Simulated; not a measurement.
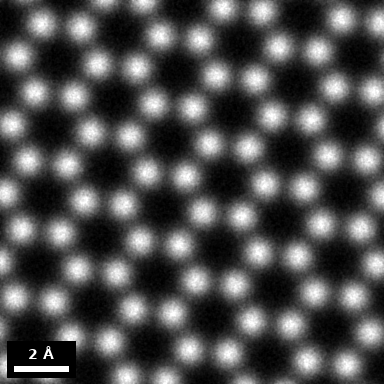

Dark-field STEM-like image of Ni (P6_3/mmc, No. 194) along [001]. Simulated incoherent Z contrast: every atom adds Z^1.8 spread by a probe of 0.85 Å full width; channelling and multiple scattering are left out. The probe carries 25 % of its weight in a tail 2.5 times as wide. Shot noise was added. Structure: the geometry relaxed with DFT, revPBE, plane waves (420 eV) with PAW, scalar-relativistic; the starting structure was generated, so it need not be a known form of this composition.

What can be read from this image?

The columns repeat on a hexagonal net with a repeat of 2.51 Å (plane group p6mm). All columns are alike (Ni). The shortest distance between visible columns is 1.45 Å in projection. Along the beam the structure repeats every 4.10 Å (by the cell; the image doesn't show it).

Run time: the revPBE relaxation behind this (2 atoms in its input) took 23 s (wall time) on 2 threads of Arm Neoverse V1. The host was shared, so the time is rough. The program was a development build.
